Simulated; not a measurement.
## ZnCdS2: single-point calculation

System: ZnCdS2 (4 atoms in the cell).
Method: DFT, PBE, plane waves, PAW, no spin polarisation.

The structure was built on a prototype by a generator; it need not be a known phase. The geometry comes from this level: r2SCAN. It belongs to a series of runs on one base structure; here: drawn settings. Figures and captions count atoms from 1; the log counts them from 0 in places.

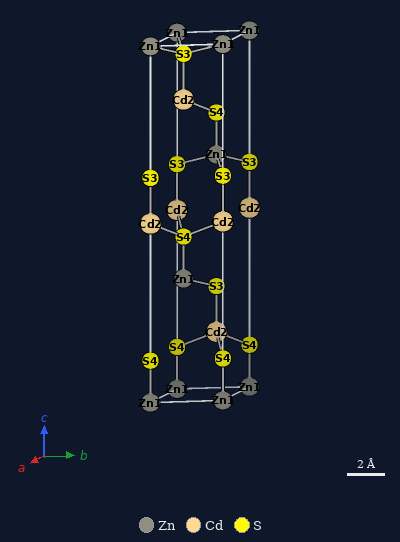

Fig. 1: The structure as given in the input (ball-and-stick view of the cell 3 times as large as that of the calculation, set on its symmetry axes, seen slightly off an axis; atoms are numbered from 1 in the order of the input). An atom can appear more than once, as a periodic image. Near neighbours in the periodic cell (some may lie outside the picture): Zn has 4 S at 2.32 to 2.40 Å; Cd has 4 S at 2.50 to 2.53 Å; S has 1 Cd at 2.53 Å and 3 Zn at 2.40 Å; S has 3 Cd at 2.50 Å and 1 Zn at 2.32 Å.

Summary:

- outcome: converged
- space group (tolerance 0.01 Å): R3m (160)
- electrons treated: 44
- free energy: −13380.3877 eV
- Fermi energy: 6.449 eV
- gap on the k-point mesh: 1.34 eV
- hardware: 4 threads of Arm Neoverse V1, 24 GiB of memory available, shared host
- wall time: 14 s (CPU time 54 s)
- peak memory: 0.67 GiB

Notes:

Settings chosen away from the usual ones: drawn settings.

The input:
```yaml
crystal:
  lattice:
    - [1.9835785193, 1.145219592, 6.5659183017]
    - [-1.9835785193, 1.145219592, 6.5659183017]
    - [0.0, -2.2904391843, 6.5659183016]
  atoms:
    - { symbol: Zn, position: [1.0002128674, 0.0002128674, 0.0002128674] }
    - { symbol: Cd, position: [0.49799525, 0.49799525, 0.49799525] }
    - { symbol: S, position: [0.3694370194, 0.3694370194, 0.3694370194] }
    - { symbol: S, position: [0.8823548631, 0.8823548631, 0.8823548631] }
kpoints:
  mp_grid: { grid: [4, 4, 4] }
hamiltonian:
  xc: pbe
scf:
  occupations: { method: fixed }
output:
  optics:
    e_range: [0, 10]
    de: 0.05
    sigma: 0.03
    scissors: 2.5
    scheme: fermi_dirac
    bands: scf
```

Run as:
```bash
dft run input.yaml --threads 4 --pin off --max-ram 3686MiB --backend cpu --events-out ev --progress --plain --runs-dir out
```

The program's output:
```
basis.fft_grid_basis auto: the FFT boxes are laid along the combinations [[1, 0, -1], [0, 1, -1], [0, 0, 1]] of the cell's own vectors, 3.967, 3.967 and 6.954 Å long. The dense box has 27×27×48 points. Along the cell's own vectors, as sized, it would have 48×48×48, 3.16 times as many. Of the 6 symmetry operations that the crystal satisfies within crystal.symmetry.tolerance (time reversal apart; of a slab, those that keep its plane) the dense box along the cell's own vectors carries 6, and the one as laid loses 4 of those. basis.fft_grid_basis: typed keeps the cell's own vectors: state it where this run's energies or levels are differenced outside the engine with another run's, or held beside a run that keeps those vectors.
Engine: dft, aarch64-unknown-linux-gnu
Pseudopotentials: kind: paw
Pseudopotential: Zn, paw, valence charge 12, recommended cutoff 420 eV (normal), Zn.paw
Pseudopotential: Cd, paw, valence charge 20, recommended cutoff 420 eV (normal), Cd.paw
Pseudopotential: S, paw, valence charge 6, recommended cutoff 420 eV (normal), S.paw
Functional definition: PBE
  parameter kappa = 0.804
  parameter beta = 0.06672455060314922
  exchange = pbe_x(kappa = kappa, mu = beta*pi^2/3)
  correlation = pbe_c(beta = beta)
Crystal: 4 atoms, lattice volume = 89.492 Å³
Basis set: ecut = 420 eV, 1767 PW (Γ), FFT grids on a1−a3, a2−a3, a3
Bands: 27, of which v1, the nominal top of the filled ones, is band 22 counted from 1 (21 counted from 0)
Symmetry: 6 space group operations
Space group: R3m (ITA 160), of the structure as read, at distance tolerance 4.5e-5 Å
k-points: 13 of 64 (time reversal used)
Non-local potential: Zn, projectors of the file, l = 0: 2, l = 1: 2, l = 2: 3, l = 3: 1
Non-local potential: Cd, projectors of the file, l = 0: 3, l = 1: 2, l = 2: 2, l = 3: 1
Non-local potential: S, projectors of the file, l = 0: 2, l = 1: 2, l = 2: 2
PAW form: soft (Blöchl's): semilocal exchange-correlation on the pseudo side does not see the compensation charge
PAW one-centre angular grid: Zn, 590 points (default); XC on 64 Gauss nodes
PAW one-centre angular grid: Cd, 590 points (default); XC on 64 Gauss nodes
PAW one-centre angular grid: S, 110 points (default); XC on 64 Gauss nodes
Initial density: superposition of atomic densities (neutral atoms: chi_scale 0, normalization atom), corrected by the library's trained network
Initial wavefunctions: pseudopotential atomic-orbital guess
Functional: x = pbe(κ = 0.804, μ = 0.2195149727645171), c = pbe(β = 0.06672455060314922)
SCF iter   1: F=—  HF=-13380.386448 eV  |F-HF|=—  |Δ(HF+E_count)|=         —  Δρ=6.75e-4  dr2=5.31e-4  ethr=1.77e-3  ⟨swp⟩=5.0  Hψ=1274  notcnv=0  defer=38
preconditioner: auto → Resta (q_TF=auto, 2.424 Å⁻¹)  ε∞=5.5  [insulator: Δε(μ)=1.330 eV  Ē_g=11.108 eV  n_scr=22 (ndim 8)  ℏωp=23.6 eV  f_vac=0.079  ε∞_Penn≈5.5]
SCF iter   2: F=—  HF=-13380.387669 eV  |F-HF|=—  |Δ(HF+E_count)|=   1.22e-3  Δρ=3.65e-4  dr2=1.63e-4  ethr=1.21e-6  ⟨swp⟩=2.8  Hψ=830  notcnv=0  defer=39
SCF iter   3: F=—  HF=-13380.387735 eV  |F-HF|=—  |Δ(HF+E_count)|=   6.57e-5  Δρ=1.94e-4  dr2=5.32e-5  ethr=3.71e-7  ⟨swp⟩=2.0  Hψ=487  notcnv=0  defer=37
SCF iter   4: F=—  HF=-13380.387744 eV  |F-HF|=—  |Δ(HF+E_count)|=   9.19e-6  Δρ=8.53e-5  dr2=1.07e-5  ethr=1.21e-7  ⟨swp⟩=2.0  Hψ=481  notcnv=0  defer=19
SCF iter   5: F=—  HF=-13380.387718 eV  |F-HF|=—  |Δ(HF+E_count)|=   2.62e-5  Δρ=4.57e-5  dr2=2.84e-6  ethr=2.43e-8  ⟨swp⟩=2.1  Hψ=484  notcnv=0  defer=13
SCF iter   6: F=—  HF=-13380.387717 eV  |F-HF|=—  |Δ(HF+E_count)|=   1.64e-6  Δρ=1.19e-5  dr2=1.90e-7  ethr=6.45e-9  ⟨swp⟩=2.2  Hψ=561  notcnv=0  defer=13
SCF iter   7: F=—  HF=-13380.387717 eV  |F-HF|=—  |Δ(HF+E_count)|=   1.14e-7  Δρ=5.61e-6  dr2=2.83e-8  ethr=4.32e-10  ⟨swp⟩=2.0  Hψ=566  notcnv=0  defer=13
SCF iter   8: F=—  HF=-13380.387717 eV  |F-HF|=—  |Δ(HF+E_count)|=   2.19e-8  Δρ=1.68e-6  dr2=2.74e-9  ethr=6.44e-11  ⟨swp⟩=2.0  Hψ=563  notcnv=0  defer=13
SCF iter   9: F=—  HF=-13380.387717 eV  |F-HF|=—  |Δ(HF+E_count)|=   2.48e-9  Δρ=3.95e-7  dr2=1.54e-10  ethr=6.23e-12  ⟨swp⟩=2.0  Hψ=572  notcnv=0  defer=13
SCF iter  10: F=—  HF=-13380.387717 eV  |F-HF|=—  |Δ(HF+E_count)|=  2.46e-10  Δρ=9.58e-8  dr2=1.03e-11  ethr=1.00e-12  ⟨swp⟩=2.3  Hψ=516  notcnv=0  defer=13
SCF iter  11: F=-13380.387717 eV  HF=-13380.387717 eV  |F-HF|=1.82e-12  |Δ(HF+E_count)|=  3.09e-11  Δρ=2.70e-8  dr2=8.86e-13  ethr=1.00e-12  ⟨swp⟩=7.5  Hψ=1297  notcnv=0
SCF 1 converged in 11 iterations: F = -13380.387717 eV  dr2 = 8.86e-13
  greatest PAW one-centre occupation: 1.000 electrons in one spin orbital (limit 2), on the Cd atom at site 1 (counted from 0), in its partial waves of l = 0
```

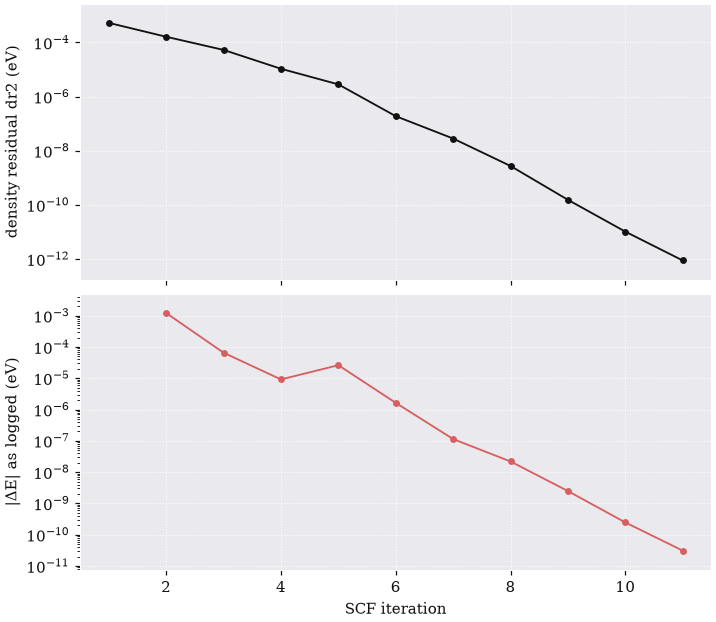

Fig. 2: Convergence of the self-consistent field: density residual dr2 and size of the energy change against the SCF iteration. The residual falls at every step.

```
Optics k sum: 0 of 13 k-points
Optics k sum: 1 of 13 k-points
Optics k sum: 2 of 13 k-points
Optics k sum: 3 of 13 k-points
Optics k sum: 4 of 13 k-points
Optics k sum: 5 of 13 k-points
Optics k sum: 6 of 13 k-points
Optics k sum: 7 of 13 k-points
Optics k sum: 8 of 13 k-points
Optics k sum: 9 of 13 k-points
Optics k sum: 10 of 13 k-points
Optics k sum: 11 of 13 k-points
Optics k sum: 12 of 13 k-points
Optics k sum: 13 of 13 k-points
Optics k sum: 0 of 13 k-points
Optics k sum: 1 of 13 k-points
Optics k sum: 2 of 13 k-points
Optics k sum: 3 of 13 k-points
Optics k sum: 4 of 13 k-points
Optics k sum: 5 of 13 k-points
Optics k sum: 6 of 13 k-points
Optics k sum: 7 of 13 k-points
Optics k sum: 8 of 13 k-points
Optics k sum: 9 of 13 k-points
Optics k sum: 10 of 13 k-points
Optics k sum: 11 of 13 k-points
Optics k sum: 12 of 13 k-points
Optics k sum: 13 of 13 k-points
NSCF: frozen V_eff on 1 k-points
NSCF: frozen V_eff on 1 k-points
NSCF: frozen V_eff on 1 k-points
SCF converged after 11 iterations
Free energy (F): -13380.387717 eV
Harris-Foulkes:  -13380.387717 eV  (|F-HF|=1.82e-12)
Internal energy: -13380.387717 eV  (E = F + TS)
E sigma→0 (E₀):  -13380.387717 eV
Fermi energy:    6.448666 eV
--- Per-component energies (eV) ---
  E_band       = -504.713152
  E_kinetic    = 850.025251
  E_local      = -6149.219042  (includes V_loc(G=0)·N_el)
  E_nonlocal   = 705.381762
  E_hartree    = 2743.041841
  E_xc         = -508.046214
  E_vxc        = -448.347818  (∫ρ·V_xc dr)
  E_paw        = -7112.890152  (= ΣΔE_a)
  E_vpaw       = -948.636640  (= ΣTr[D̂ρ^β])
  E_aug_tail   = -0.000341  (compensation charges beyond the density's cutoff)
  E_ewald      = -3908.680821
  E_smearing   = -0.000000  (= −TS)
  E_closure    = 0.000000  (closes the sum)
  Σ components = -13380.387717   (vs F -13380.387717, Δ=0.00e0)
--- Band table (eV; the first three rows and the last of 13) ---
  k-point 0: bands = ["-94.9333", "-56.0090", "-56.0090", "-56.0007", "-6.3316", "-5.6237", "-1.3060", "-1.3060", "-1.0864", "-0.8925", "-0.8925", "0.1775", "0.1775", "0.4813", "0.5219", "0.5219", "1.5133", "5.4878", "5.4878", "6.2605", "6.4487", "6.4487", "7.7865", "9.5905", "12.6256", "12.6962", "12.6962"]
  k-point 1: bands = ["-94.9333", "-56.0095", "-56.0091", "-56.0007", "-6.0330", "-5.5230", "-1.2135", "-1.1977", "-1.0107", "-0.9065", "-0.8708", "0.2063", "0.2516", "0.4496", "0.5246", "0.5596", "1.9966", "3.7361", "4.3157", "5.0428", "5.7074", "5.8196", "9.6979", "10.8209", "11.8978", "12.5264", "13.5679"]
  k-point 2: bands = ["-94.9332", "-56.0099", "-56.0093", "-56.0006", "-5.6061", "-5.5195", "-1.1505", "-1.1457", "-0.9242", "-0.8074", "-0.7309", "0.2818", "0.3123", "0.4883", "0.5493", "0.6330", "1.9701", "2.5352", "4.0943", "4.2405", "4.6682", "5.2537", "10.2636", "11.0352", "11.6316", "12.3116", "13.6311"]
  k-point 12: bands = ["-94.9333", "-56.0090", "-56.0090", "-56.0007", "-6.1446", "-5.8386", "-1.3033", "-1.3033", "-1.2279", "-0.8883", "-0.8883", "0.1676", "0.1676", "0.1735", "0.5177", "0.5177", "3.5418", "3.7121", "5.6823", "5.6823", "6.2002", "6.2002", "9.1292", "9.7650", "12.0144", "12.9656", "12.9656"]
```

File optics_head.txt:
```
# E[eV]	eps2_xx	eps2_yy	eps2_zz	eps2_xy	eps2_xz	eps2_yz	eps1_xx	eps1_yy	eps1_zz	eps1_xy	eps1_xz	eps1_yz	loss_summed_bands_xx	loss_summed_bands_yy	loss_summed_bands_zz
# format = dft-optics/6
# eps_inf(xx yy zz) = 4.026198 4.026198 4.174666
# eps_inf_bands = summed_by_request
# eps_inf_summed_bands(xx yy zz) = 4.026198 4.026198 4.174666
# k_sum = mesh_cells
# eps2_relative_error = 0.0055
# eps_inf_relative_error = 0.0037
# f_sum_n_eff(xx yy zz) = 10.291352 10.291352 10.529956 of n_electrons = 44.000000
# f_sum_n_eff_momentum_only(xx yy zz) = 10.369786 10.369786 10.583722
# loss_f_sum_n_eff(xx yy zz) = 14.339904 14.339904 14.729045
# perfect_screening_sum(xx yy zz) = 0.751627 0.751627 0.760460
# perfect_screening_sum_on_rows(xx yy zz) = 0.752977 0.752977 0.758342
# the maxima of the summed bands' own loss function (the loss_summed_bands columns) are measured between the rows too: peak_sampling_summed_bands says what part of their heights the rows count for, and missed_extrema_summed_bands lists those of which they count for under four fifths, the half width
# peak_sampling_summed_bands_xx(least_part_sampled least_sampled_at_ev n_extrema n_missed) = 9.989713e-1 6.417624500191479 6 0
# peak_sampling_summed_bands_yy(least_part_sampled least_sampled_at_ev n_extrema n_missed) = 9.989713e-1 6.417624500191473 6 0
# peak_sampling_summed_bands_zz(least_part_sampled least_sampled_at_ev n_extrema n_missed) = 9.957556e-1 9.48133408887914 6 0
# n_bands = 27
# the loss_summed_bands columns' heights are not shown to be converged in n_bands (the SCF's count)
# valid_up_to_ev = 8.447564
# loss_band_truncation_warned_of = loss_summed_bands_xx loss_summed_bands_yy loss_summed_bands_zz
# least_direct_gap_ev = 1.337856e0 at k(fractional) = 0.000000 0.000000 0.000000, k_point = 0, channel = 0, bands = 21 22 (counted from 0)
# evaluated_top_ev = 112.400000
# all_electron_strengths = true
```

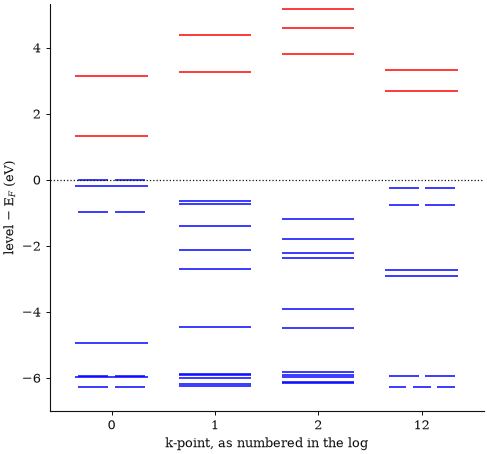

Fig. 3: Kohn–Sham levels near the Fermi level (dotted) at the few k-points that the log prints; levels within 0.02 eV of each other stand side by side. Among these points the highest filled and lowest empty levels are 1.34 eV apart, which is the gap on the mesh.
